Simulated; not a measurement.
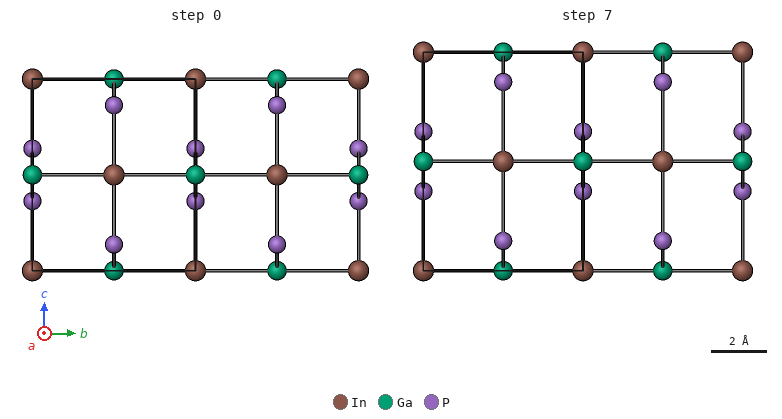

The structure of crystalline InGaP$_{2}$ (a generated structure, set up in Immm) (coarse preliminary run) before (left) and after (right) a relaxation, at one scale.

A ball-and-stick model of the conventional cell (2 times the calculation's cell), repeated 1 × 2 × 1 with one cell outlined, seen along the a axis. Lengths and directions refer to the drawn axes.

The calculation used DFT PBE, scalar-relativistic, plane waves, PAW. (plane-wave cutoff 420 eV; k-point mesh 6 × 6 × 6; occupations gaussian; smearing width 0.1 eV; no spin polarisation; cell and atoms relaxed; force threshold 0.04 eV/Å; at most 70 steps)

### What changed between the two?

Over 5 accepted moves (7 points after the start) the energy falls by 507 meV per atom. The largest force component goes from 6.1 to 0.0022 eV/Å. The pressure goes from 22.89 to −0.01 GPa. At 2 points the geometry stayed and the basis and grid were re-selected for the new cell (energy shift of 6.0 meV per atom at most each time). No atom moves by more than 0.005 Å relative to the cell. The volume changes by +26.1 %, with a 4.073 → 4.601 Å (+13.0 %), b 5.947 → 5.819 Å (−2.1 %), c 6.990 → 7.970 Å (+14.0 %). Some distances before and after: In–P 2.539 → 2.898 Å, Ga–P 2.249 → 2.544 Å, P–P 1.912 → 2.174 Å, Ga–In 2.973 → 2.910 Å. The space group stays Immm (No. 71).

The PBE cell relaxation behind this (4 atoms in its input) took 48 s of wall time on one thread of Intel Xeon Platinum 8488C (Sapphire Rapids), with a peak memory of 0.52 GiB. Command: `dft run input.yaml --threads 1 --pin off --max-ram 2560MiB --backend cpu --events-out ev --progress --plain --runs-dir out`. The host was shared, so the time is rough. The program was a development build.
